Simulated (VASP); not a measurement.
## InGa3N4: geometry relaxation (part 3 of 5)

The same run, continued: InGa3N4 (Cm, 8 atoms in the cell); Kohn-Sham DFT of a periodic cell, PBEsol, VASP PAW PBE potentials, recommended, no spin polarisation (VASP 6.6.1); cutoff 600 eV, 4×2×4 k-mesh, Gaussian smearing of 0.02 eV. 

Geometry of the input (Å; fractional positions):
```
-1.6384  2.8378  0.0000
-4.9153  -2.8378  0.0000
3.2769  0.0000  5.3355
In 0.2495  0.9162  0.4991
Ga 0.7495  0.4162  0.4991
Ga 0.4995  0.8329  0.9991
Ga 0.9995  0.3329  0.9991
N  0.9380  0.6046  0.8759
N  0.4380  0.1046  0.8759
N  0.1880  0.5213  0.3759
N  0.6880  0.0213  0.3759
```

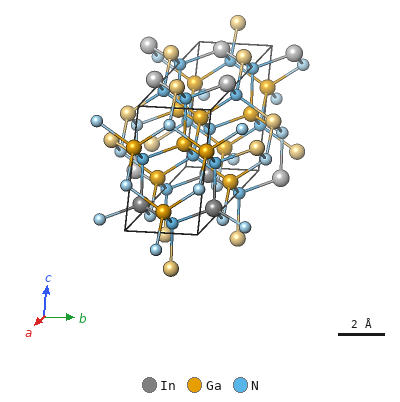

Figure 1. The structure as given in the input (ball-and-stick view of the cell 2 times as large as that of the calculation, set on its symmetry axes, seen slightly off an axis; neighbours outside the cell are drawn fainter).

Parts of OUTCAR, continued
```
 Free energy of the ion-electron system (eV)
  ---------------------------------------------------
  ext. energy  EPLUGINS =         0.00000000
  ---------------------------------------------------
  free energy    TOTEN  =       -49.91639716 eV

  energy without entropy =      -49.91639716  energy(sigma->0) =      -49.91639716

------------------------ aborting loop because EDIFF is reached ----------------------------------------

  FORCE on cell =-STRESS in cart. coord.  units (eV):
  Direction    XX          YY          ZZ          XY          YZ          ZX
  --------------------------------------------------------------------------------------
  -------------------------------------------------------------------------------------
  Total        1.0499515      1.2548717      0.7408864     -0.1774661      0.0060542      0.0104862
  in kB       16.9523115     20.2609138     11.9622065     -2.8653335      0.0977498      0.1693078
  external PRESSURE =      16.3918106 kB  Pullay stress =       0.0000000 kB

 VOLUME and BASIS-vectors are now :
 -----------------------------------------------------------------------------
  energy-cutoff  :      600.00
  volume of cell :       99.23
      direct lattice vectors                 reciprocal lattice vectors
    -1.638426310  2.837837620  0.000000000    -0.152585440  0.264285735  0.093711647
    -4.915278940 -2.837837620  0.000000000    -0.152585440 -0.088095245  0.093711647
     3.276852620  0.000000000  5.335516100     0.000000000  0.000000000  0.187423294

 POSITION                                       TOTAL-FORCE (eV/Angst)
 -----------------------------------------------------------------------------------
     -3.27685     -1.89189      2.66287        -0.167570     -0.096747     -0.115132
     -1.63843      0.94595      2.66287         0.207564      0.119837     -0.360259
     -1.63843     -0.94595      5.33063        -0.207858     -0.120007      0.232076
     -0.00000      1.89189      5.33063         0.189355      0.109324      0.265794
     -1.63843      0.94595      4.67347         0.011597      0.006696     -0.009051
      1.63843      0.94595      4.67347        -0.007463     -0.004309      2.901869
     -1.63843     -0.94595      2.00571         2.427240      1.401367     -0.926531
     -0.00000      1.89189      2.00571        -2.452865     -1.416162     -1.988764
 -----------------------------------------------------------------------------------
    total drift:                                0.000289      0.000189      0.000436

  FREE ENERGIE OF THE ION-ELECTRON SYSTEM (eV)
  ---------------------------------------------------
  free  energy   TOTEN  =       -49.9163971581 eV

  energy  without entropy=      -49.9163971581  energy(sigma->0) =      -49.91639716

--------------------------------------- Ionic step        2  -------------------------------------------

 number of electron      72.0000017 magnetization

------------------------ aborting loop because EDIFF is reached ----------------------------------------

  FORCE on cell =-STRESS in cart. coord.  units (eV):
  Direction    XX          YY          ZZ          XY          YZ          ZX
  --------------------------------------------------------------------------------------
  -------------------------------------------------------------------------------------
  Total       -2.3645093     -2.6702485     -2.1852852      0.2647779      0.0825440      0.1429701
  in kB      -37.4843564    -42.3312127    -34.6431323      4.1975005      1.3085631      2.2664919
  external PRESSURE =     -38.1529005 kB  Pullay stress =       0.0000000 kB

 VOLUME and BASIS-vectors are now :
 -----------------------------------------------------------------------------
  energy-cutoff  :      600.00
  volume of cell :      101.07
      direct lattice vectors                 reciprocal lattice vectors
    -1.651837093  2.861065778  0.000000000    -0.151352509  0.262136689  0.093294825
    -4.943363306 -2.854052136 -0.000414424    -0.151724434 -0.087598143  0.093307560
     3.297937586 -0.003312028  5.359561280    -0.000011732 -0.000006773  0.186589651

 POSITION                                       TOTAL-FORCE (eV/Angst)
 -----------------------------------------------------------------------------------
     -3.30354     -1.90730      2.66891         0.295072      0.170360      0.135436
     -1.63957      0.96077      2.65724        -0.302863     -0.174858      0.161729
     -4.95547     -0.95367      0.00599         0.102119      0.058958     -0.548719
     -1.63860     -0.94605      0.00783        -0.063666     -0.036758      0.216493
     -1.64895      0.95535      4.69384         0.059313      0.034244     -0.038189
      1.64773      0.95132      4.83510        -0.138876     -0.080180     -0.486543
     -1.52990     -0.88329      1.96964        -0.420853     -0.242980      0.384012
     -0.12091      1.83757      1.91836         0.469754      0.271213      0.175782
 -----------------------------------------------------------------------------------
    total drift:                                0.000006     -0.000018      0.000109

  FREE ENERGIE OF THE ION-ELECTRON SYSTEM (eV)
  ---------------------------------------------------
  free  energy   TOTEN  =       -50.4394372870 eV

  energy  without entropy=      -50.4394372870  energy(sigma->0) =      -50.43943729

--------------------------------------- Ionic step        3  -------------------------------------------

 number of electron      72.0000018 magnetization

------------------------ aborting loop because EDIFF is reached ----------------------------------------

  FORCE on cell =-STRESS in cart. coord.  units (eV):
  Direction    XX          YY          ZZ          XY          YZ          ZX
  --------------------------------------------------------------------------------------
  -------------------------------------------------------------------------------------
  Total       -1.9501046     -2.1346602     -1.9309728      0.1598298      0.1189616      0.2060473
  in kB      -31.0279973    -33.9644499    -30.7235932      2.5430425      1.8927909      3.2784070
  external PRESSURE =     -31.9053468 kB  Pullay stress =       0.0000000 kB

 VOLUME and BASIS-vectors are now :
 -----------------------------------------------------------------------------
  energy-cutoff  :      600.00
  volume of cell :      100.70
      direct lattice vectors                 reciprocal lattice vectors
    -1.649153585  2.856417806  0.000000000    -0.151597617  0.262563917  0.093377935
    -4.937743603 -2.850807599 -0.000331498    -0.151895943 -0.087697163  0.093388142
     3.293718468 -0.002649288  5.354749821    -0.000009403 -0.000005429  0.186755869

 POSITION                                       TOTAL-FORCE (eV/Angst)
 -----------------------------------------------------------------------------------
     -3.29820     -1.90422      2.66770         0.269087      0.155358      0.128753
     -1.63934      0.95780      2.65836        -0.165532     -0.095570      0.032883
     -4.94743     -0.95212      0.00381         0.029313      0.016924     -0.359610
     -1.63856     -0.94602      0.00529        -0.011893     -0.006866      0.237434
     -1.64685      0.95347      4.68976         0.049948      0.028837     -0.033008
      1.64587      0.95024      4.80278        -0.102734     -0.059314      0.064475
     -1.55159     -0.89581      1.97685         0.032812      0.018944      0.162748
     -0.09675      1.84842      1.93582        -0.101001     -0.058313     -0.233676
 -----------------------------------------------------------------------------------
    total drift:                               -0.000064     -0.000054      0.000206

  FREE ENERGIE OF THE ION-ELECTRON SYSTEM (eV)
  ---------------------------------------------------
  free  energy   TOTEN  =       -50.4701109506 eV

  energy  without entropy=      -50.4701109506  energy(sigma->0) =      -50.47011095

[... ionic steps 4 to 13 ...]

--------------------------------------- Ionic step       14  -------------------------------------------

 number of electron      72.0000010 magnetization

------------------------ aborting loop because EDIFF is reached ----------------------------------------

  FORCE on cell =-STRESS in cart. coord.  units (eV):
  Direction    XX          YY          ZZ          XY          YZ          ZX
  --------------------------------------------------------------------------------------
  -------------------------------------------------------------------------------------
  Total       -0.0193345     -0.0228243     -0.0045457      0.0030222      0.0009540      0.0016527
  in kB       -0.3141518     -0.3708545     -0.0738590      0.0491060      0.0155012      0.0268541
  external PRESSURE =      -0.2529551 kB  Pullay stress =       0.0000000 kB

 VOLUME and BASIS-vectors are now :
 -----------------------------------------------------------------------------
  energy-cutoff  :      600.00
  volume of cell :       98.61
      direct lattice vectors                 reciprocal lattice vectors
    -1.633338881  2.829025934  0.000000000    -0.153244812  0.265002622  0.093888996
    -4.908770533 -2.834079990 -0.012834164    -0.152972638 -0.088318794  0.094287880
     3.281482089  0.008547282  5.331882074    -0.000368214 -0.000212589  0.187777991

 POSITION                                       TOTAL-FORCE (eV/Angst)
 -----------------------------------------------------------------------------------
     -3.27788     -1.89249      2.65655         0.000095      0.000055      0.003780
     -1.61342      0.95451      2.64459        -0.009652     -0.005572     -0.006041
     -1.63099     -0.94165      5.27916        -0.002713     -0.001566      0.001038
     -1.63404     -0.94341      0.04088         0.002325      0.001342      0.004660
     -1.61188      0.95540      4.64904         0.006823      0.003939     -0.008782
      1.63047      0.94135      4.79443         0.007104      0.004102      0.004019
     -1.53864     -0.88834      1.99542        -0.003719     -0.002147      0.004553
     -0.08985      1.83414      1.88528        -0.000264     -0.000152     -0.003227
 -----------------------------------------------------------------------------------
    total drift:                                0.000561      0.000327     -0.000331

  FREE ENERGIE OF THE ION-ELECTRON SYSTEM (eV)
  ---------------------------------------------------
  free  energy   TOTEN  =       -50.5147954710 eV

  energy  without entropy=      -50.5147954710  energy(sigma->0) =      -50.51479547

--------------------------------------- Ionic step       15  -------------------------------------------

 number of electron      72.0000010 magnetization

------------------------ aborting loop because EDIFF is reached ----------------------------------------

  FORCE on cell =-STRESS in cart. coord.  units (eV):
  Direction    XX          YY          ZZ          XY          YZ          ZX
  --------------------------------------------------------------------------------------
  -------------------------------------------------------------------------------------
  Total       -0.0041257     -0.0074065      0.0118703      0.0028412      0.0006201      0.0010744
  in kB       -0.0670380     -0.1203461      0.1928776      0.0461662      0.0100760      0.0174579
  external PRESSURE =       0.0018312 kB  Pullay stress =       0.0000000 kB

 VOLUME and BASIS-vectors are now :
 -----------------------------------------------------------------------------
  energy-cutoff  :      600.00
  volume of cell :       98.60
      direct lattice vectors                 reciprocal lattice vectors
    -1.633373391  2.829085708  0.000000000    -0.153243031  0.264996182  0.093890969
    -4.908622051 -2.833994264 -0.012934790    -0.152978726 -0.088322308  0.094293003
     3.281506881  0.008521747  5.331820886    -0.000371120 -0.000214266  0.187781938

 POSITION                                       TOTAL-FORCE (eV/Angst)
 -----------------------------------------------------------------------------------
     -3.27787     -1.89248      2.65645         0.001308      0.000755      0.004237
     -1.61335      0.95459      2.64455        -0.011227     -0.006482     -0.007769
     -1.63073     -0.94151      5.27896        -0.004345     -0.002508      0.000961
     -1.63396     -0.94337      0.04085         0.002246      0.001296      0.005667
     -1.61178      0.95550      4.64881         0.007013      0.004049     -0.007391
      1.63045      0.94134      4.79444         0.008062      0.004655      0.003789
     -1.53862     -0.88832      1.99540        -0.003100     -0.001790      0.004626
     -0.08984      1.83419      1.88523         0.000043      0.000025     -0.004120
 -----------------------------------------------------------------------------------
    total drift:                                0.000154      0.000092     -0.000165

  FREE ENERGIE OF THE ION-ELECTRON SYSTEM (eV)
  ---------------------------------------------------
  free  energy   TOTEN  =       -50.5147965615 eV

  energy  without entropy=      -50.5147965615  energy(sigma->0) =      -50.51479656

--------------------------------------- Ionic step       16  -------------------------------------------

 number of electron      72.0000010 magnetization

 Free energy of the ion-electron system (eV)
  ---------------------------------------------------
  ext. energy  EPLUGINS =         0.00000000
  ---------------------------------------------------
  free energy    TOTEN  =       -50.51482046 eV

  energy without entropy =      -50.51482046  energy(sigma->0) =      -50.51482046

 E-fermi :   5.9252     XC(G=0): -11.6682     alpha+bet :-13.6268

 val. band max:        5.7770387182   @ k =   0.0000   0.0000   0.0000
 cond. band min:       6.7741114713   @ k =   0.0000   0.0000   0.0000
 fundamental gap:      0.9970727531
 Fermi energy:         5.9251537241

 k-point     1 :       0.0000    0.0000    0.0000
  band No.  band energies     occupation
      1      -9.9725      2.00000
      2      -9.3685      2.00000
      3      -9.3090      2.00000
      4      -9.0411      2.00000
      5      -7.7984      2.00000
      6      -7.7875      2.00000
      7      -7.7794      2.00000
      8      -7.7523      2.00000
      9      -7.7042      2.00000
     10      -7.6789      2.00000
     11      -7.6544      2.00000
     12      -7.6375      2.00000
     13      -7.5456      2.00000
     14      -7.5449      2.00000
     15      -7.5236      2.00000
     16      -7.5103      2.00000
     17      -7.4554      2.00000
     18      -7.3905      2.00000
     19      -7.2690      2.00000
     20      -7.2078      2.00000
     21      -7.1224      2.00000
     22      -6.1873      2.00000
     23      -5.8492      2.00000
     24      -5.6546      2.00000
     25      -1.1923      2.00000
     26      -0.8409      2.00000
     27      -0.4868      2.00000
     28       3.6036      2.00000
     29       3.6748      2.00000
     30       3.7983      2.00000
     31       3.9309      2.00000
     32       4.6426      2.00000
     33       4.7305      2.00000
     34       5.6106      2.00000
     35       5.6708      2.00000
     36       5.7770      2.00000
     37       6.7741      0.00000
     38       9.2882      0.00000
     39       9.4871      0.00000
     40       9.9587      0.00000
     41      12.5985      0.00000
     42      13.2404      0.00000
     43      14.1835      0.00000
```

The PBEsol cell relaxation behind this (8 atoms in its input) needed 9.2 min of wall time on 2 MPI ranks of Intel Xeon Platinum 8488C (Sapphire Rapids). Command: `mpirun -np 2 vasp_std > vasp.out`. The host was shared, so the time is rough.
